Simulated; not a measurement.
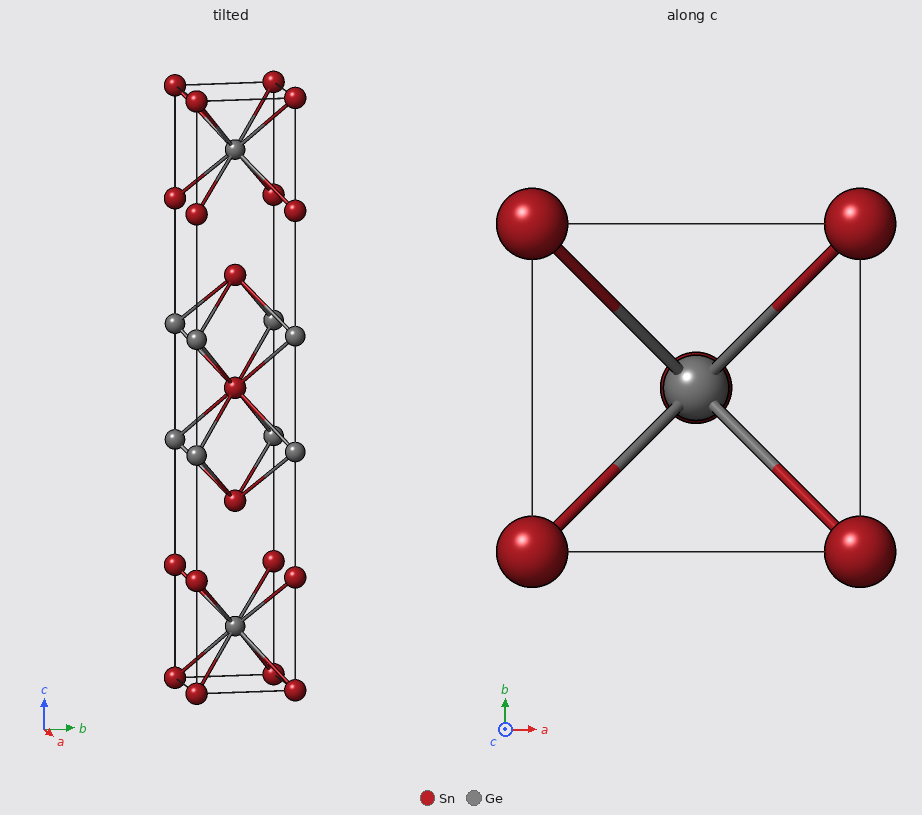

View slightly off an axis and along the c axis, drawn as a ball-and-stick model. Lines trace the edges of the conventional unit cell. Cell: a = 3.45 Å, b = 3.45 Å, c = 20.53 Å, α = 90.00°, β = 90.00°, γ = 90.00°.

The structure was taken from a structure type filled with these elements by a generator (whether the compound takes this form wasn't checked). Earlier steps of the study may have refined or changed the cell and positions. It was the input of a calculation with the program.

### Summary of the structure:

Composition: Sn3Ge2. The lattice is body-centred tetragonal and the space group I4/mmm (No. 139). With Z = 2, the cell contains 6 Sn, 4 Ge. Within bonding distance, the neighbour counts come to Sn 4 to 8 (mean 5.3) and Ge 8.

Run with DFT PBE, scalar-relativistic, plane waves, PAW and these settings: cutoff 420 eV, k-points about 0.16 Å⁻¹ apart, Gaussian smearing of 0.1 eV, no spin polarisation.

### Is it conducting or gapped at this level?

No gap: in this calculation bands cross the Fermi level.

### List the Bader charges.

Sn +0.11 to +0.20 e; Ge -0.21 e.

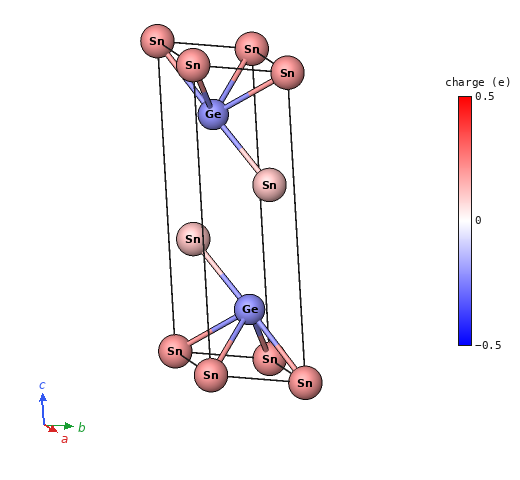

The atoms coloured by those charges. The run's cell of 5 atoms is drawn in a reduced setting, so axes and origin can differ from the first picture.

### Are forces and stress small enough to call this relaxed?

Yes. All forces vanish to within 0.01 eV/Å. The pressure is 0.0 GPa, close to zero.

The PBE single point behind this (5 atoms in its input) took 3.7 min (wall time) on one thread of Intel Xeon Platinum 8488C (Sapphire Rapids), with a peak memory of 2.3 GiB. Command: `dft run input.yaml --threads 1 --pin off --max-ram 2560MiB --backend cpu --events-out ev --progress --plain --runs-dir out`. The host was shared, and the program was a development build.
